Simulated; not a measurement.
System: In$_{3}$GaP$_{4}$ (ordered alloy on zincblende lattice), space group P-43m (No. 215), 8 atoms in the cell, relaxed with r2SCAN; cubic a = 5.792 Å. Run without spin-orbit coupling: PBE, built-in PAW set, 4×4×4 k mesh, 420 eV cutoff, Fermi-Dirac smearing of 0.02 eV. Run with it: PBE, built-in PAW set, 4×4×4 k mesh, 420 eV cutoff, Fermi-Dirac smearing of 0.02 eV. Neither carries moments.

Without spin-orbit coupling the direct gap is 0.78 eV at Γ.

Q: What does spin-orbit coupling change near the gap?

A: The threefold valence top at Γ (six states with spin) splits into a fourfold level on top and a twofold one 0.10 eV below it, the split-off level. The vertical gap goes from 0.78 to 0.75 eV at Γ. A third of the splitting is 0.03 eV, which accounts for the change at Γ: the fourfold level rises by about that much. The smallest gap over all k points computed narrows from 0.78 eV (valence top at Γ, conduction bottom at Γ) to 0.75 eV.

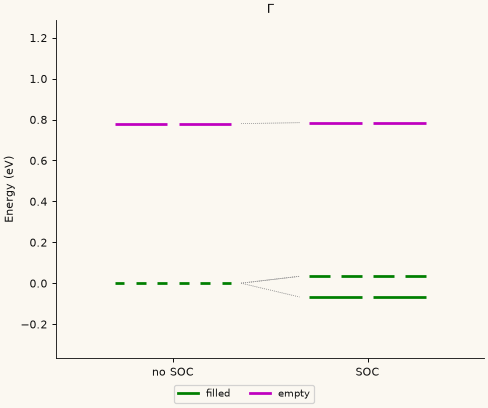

Levels at Γ, each bar one state with spin counted. Zero is the valence top without spin-orbit coupling, and the two sets are aligned on the mean of the six top valence states at Γ.

LDA, GGA and most meta-GGA functionals understate gaps. The cell was built by a generator and needn't be a form met in nature.

Of two timed runs behind this (inputs of 8 atoms), the shorter took 3 s of wall time and the longer 8.8 s, on 4 threads of AMD EPYC 9B45 (Zen 5). Among them: PBE band structure, 3 s. Launch command: `dft run input.yaml --threads 4 --pin off --max-ram 6451MiB --backend cpu --events-out ev --progress --plain --runs-dir out`. The hosts were shared with other jobs. The program was a development build.
